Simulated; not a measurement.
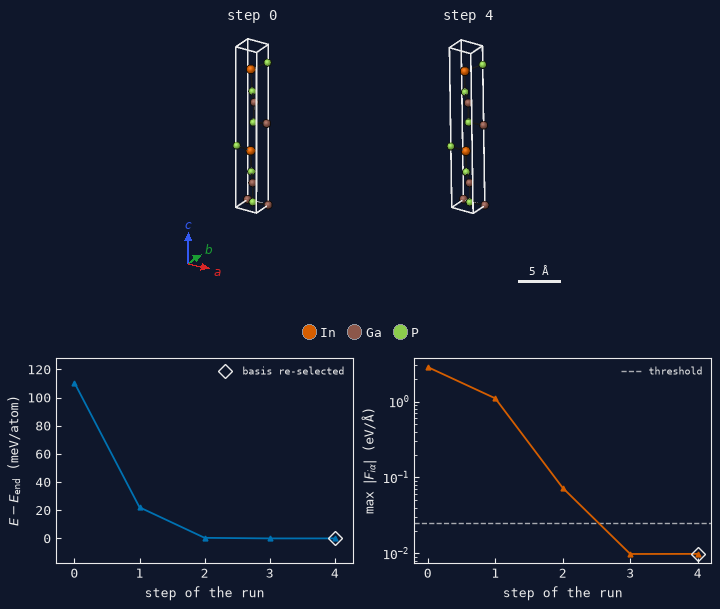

First and last geometry of a relaxation of a crystal of InGa₂P₃ (a generated structure, set up in P1) (coarse preliminary run), with the history of the run. Style: ball-and-stick. Shown: the cell of the calculation, slightly off an axis.

Method: DFT PBE, scalar-relativistic, plane waves, PAW. Set-up: plane-wave cutoff 420 eV; k-point mesh 6 × 6 × 1; occupations gaussian; smearing width 0.1 eV; no spin polarisation; cell and atoms relaxed; force threshold 0.025 eV/Å; at most 60 steps.

### What do the curves and the structures tell?

It converged. The largest moves relative to the cell, 0.21 Å, are those of Ga and P atoms. By element the largest moves are P 0.21 Å, Ga 0.21 Å, In 0.14 Å. The drawn cell changes as follows: a 3.963 → 4.001 Å (+0.9 %), b 4.076 → 4.000 Å (−1.9 %), c 19.772 → 19.646 Å (−0.6 %), α 89.9° → 90.1°, β 88.5° → 90.0°, γ 121.2° → 120.0°; the volume changes by −0.4 %. Some distances before and after: Ga–P 2.172 → 2.431 Å, Ga–P 2.205 → 2.429 Å, Ga–P 2.647 → 2.429 Å, Ga–P 2.262 → 2.429 Å. Among the angles between lasting bonds that change: Ga–P–Ga 122.0° → 110.8°, P–Ga–P 122.0° → 110.8°, P–Ga–P 97.7° → 108.0°. Within 0.06 Å the space group is P1 at the start and P3m1 at the end; at a tighter tolerance it can be lower. The energy falls by 111 meV per atom in 3 accepted moves (4 points after the start). The largest force component goes from 2.8 to 0.0099 eV/Å. Pressure: 1.07 GPa at the start and 0.04 GPa at the end. At 1 point the geometry stayed and the basis and grid were re-selected for the new cell (energy shift of less than 0.05 meV per atom at most each time). Cost: 28 s on 4 threads of Intel(R) Xeon(R) 6975P-C (Granite Rapids), with other jobs on the host, peak memory 0.95 GiB.

```json
{"step": "0", "E − E(0), meV/atom": "0.00", "largest force component, eV/Å": "2.8380", "pressure, GPa": "1.07", "volume, Å³/atom": "22.763", "note": ""}
{"step": "1", "E − E(0), meV/atom": "-88.53", "largest force component, eV/Å": "1.1000", "pressure, GPa": "1.35", "volume, Å³/atom": "22.372", "note": ""}
{"step": "2", "E − E(0), meV/atom": "-110.21", "largest force component, eV/Å": "0.0728", "pressure, GPa": "0.25", "volume, Å³/atom": "22.608", "note": ""}
{"step": "3", "E − E(0), meV/atom": "-110.61", "largest force component, eV/Å": "0.0098", "pressure, GPa": "0.03", "volume, Å³/atom": "22.680", "note": ""}
{"step": "4", "E − E(0), meV/atom": "-110.61", "largest force component, eV/Å": "0.0099", "pressure, GPa": "0.04", "volume, Å³/atom": "22.680", "note": "same geometry, new basis"}
```
